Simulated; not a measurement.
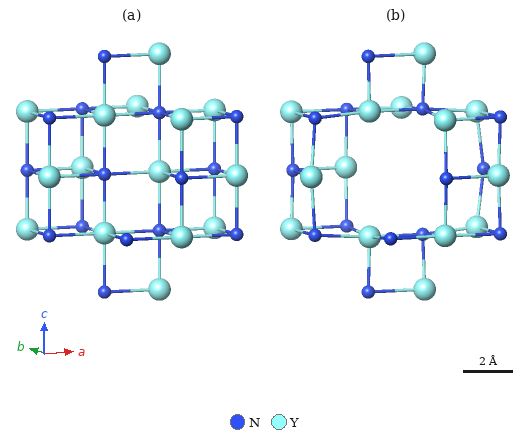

Left: perfect YN. Right: the same region with a pair of point defects, after relaxing the atoms in a supercell of 64 sites. The picture is a ball-and-stick view of the atoms within 5.4 Å of one point, in a slice 5.0 Å thick across the line of sight, seen slightly off an axis.

Level of theory: DFT, PBEsol, PAW, plane waves. (plane-wave cutoff 420 eV; k-point mesh 1 × 1 × 1; mesh shifted by (0.25, 0.25, 0.25); no spin polarisation) Fermi-Dirac smearing of 0.01 eV. The axes drawn are those of the host's conventional cell.

Which defect is it?

Answer. A yttrium atom is taken out (a vacancy) and a nitrogen atom is taken out (a vacancy), the two sites 2.4 Å apart.

The charge state of the cell is 0.

What does the relaxation do around it?

Answer. Around the empty Y site the host had 6 N at 2.43 Å; after relaxation the nearest atoms are 5 N at 2.59 to 2.65 Å. Around the empty N site the host had 6 Y at 2.43 Å; after relaxation the nearest atoms are 5 Y at 2.52 to 2.59 Å. Of the host's atoms, a nitrogen atom moves furthest from its site, by 0.23 Å.

Time and hardware: the PBEsol relaxation behind this (62 atoms in its input) took 62 s of wall time on 7 threads of Arm Neoverse V2. Launch command: `dft run in.yaml --threads 7 --pin off --max-ram 13300MiB --runs-dir r --events-out ev --progress --plain`. The machine was shared, and the program was a development build.
